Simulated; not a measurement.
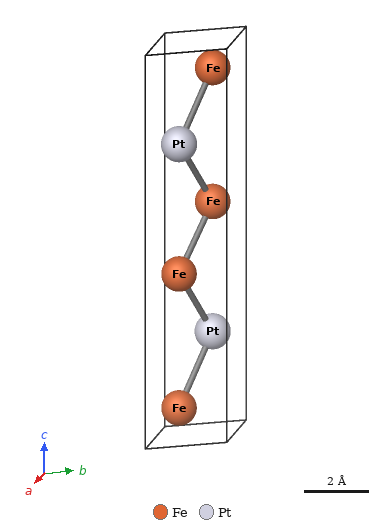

An orthographic ball-and-stick view of the structure, slightly off an axis. The lines enclose the conventional unit cell; boundary atoms appear with their images. Cell: a = 2.69 Å, b = 2.69 Å, c = 12.96 Å, α = 90.00°, β = 90.00°, γ = 120.00°.

Starting structure: a structure type filled with these elements by a generator (whether the compound takes this form wasn't checked). Earlier steps of the study, as a rule a relaxation of our own, may have changed the cell and positions, so they can lie some per cent off the listed ones. A calculation with the program used it as input.

Describe the arrangement of the atoms.

Its composition is Fe2Pt. Space group P6_3/mmc (No. 194), lattice primitive hexagonal. It has 6 atoms to the cell (4 Fe, 2 Pt). Around each Fe lie nine Fe and three Pt in an anticuboctahedral arrangement (about 2.6 to 2.7 Å to Fe, 2.7 Å to Pt). The coordination shell of Pt holds six Fe and six Pt in an anticuboctahedral arrangement (about 2.7 Å to Fe, 2.7 Å to Pt). The bonds build a three-dimensional framework.

The numbers come from an electronic-structure code, DFT PBE, scalar-relativistic, plane waves, PAW, using a plane-wave cutoff of 420 eV, Brillouin-zone sampling on an 18×18×4 mesh, Gaussian smearing of 0.1 eV, collinear spins.

Which atoms carry magnetic moments in this run, and how do they order?

The state reached is ferromagnetic. Sizes: Fe 2.8 μB and Pt 0.3 μB; net moment 11.6 μB in the run's cell of 6 atoms.

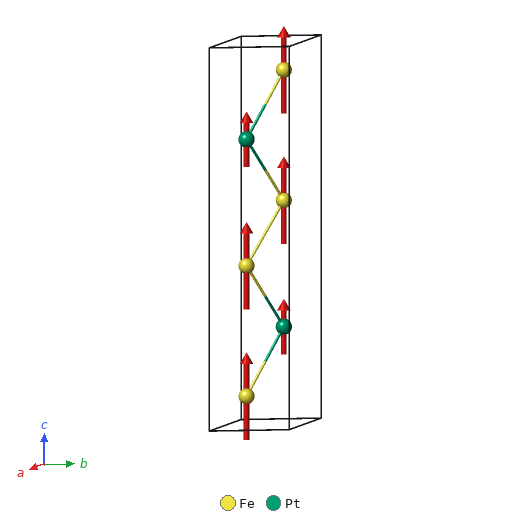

Site moments above 0.25 μB as arrows, small induced ones on non-metal atoms left out (red along the largest or up, blue against, purple across). The run's cell of 6 atoms is drawn.

What does the calculation say: metal or gapped?

No gap: in this calculation bands cross the Fermi level.

How charged are the atoms, by the Bader scheme?

Fe +0.24 e; Pt -0.48 e.

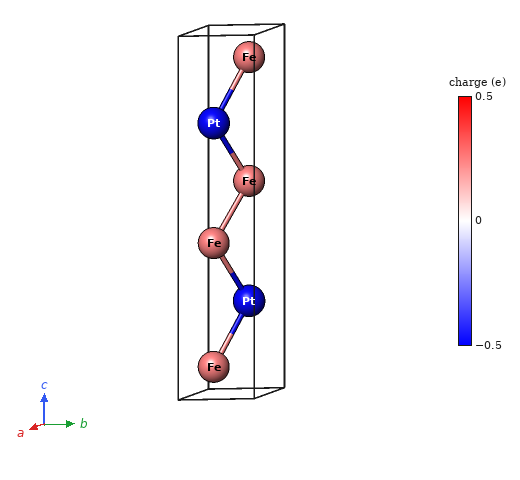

The atoms coloured by those charges. The run's cell of 6 atoms is drawn.

Does the calculation find this structure at rest?

Yes. All forces vanish to within 0.01 eV/Å. The pressure is 0.0 GPa, close to zero.

Run time: a run of the calculation behind this (6 atoms in its input, 2 SCF iterations) took 2.6 min on one thread of Intel Xeon Platinum 8223CL (Skylake/Cascade Lake), with a peak memory of 0.98 GiB. Command: `dft run input.yaml --threads 1 --pin off --max-ram 2560MiB --backend cpu --events-out ev --progress --plain --runs-dir out`. The host was shared, so the time is rough. The program was a development build.
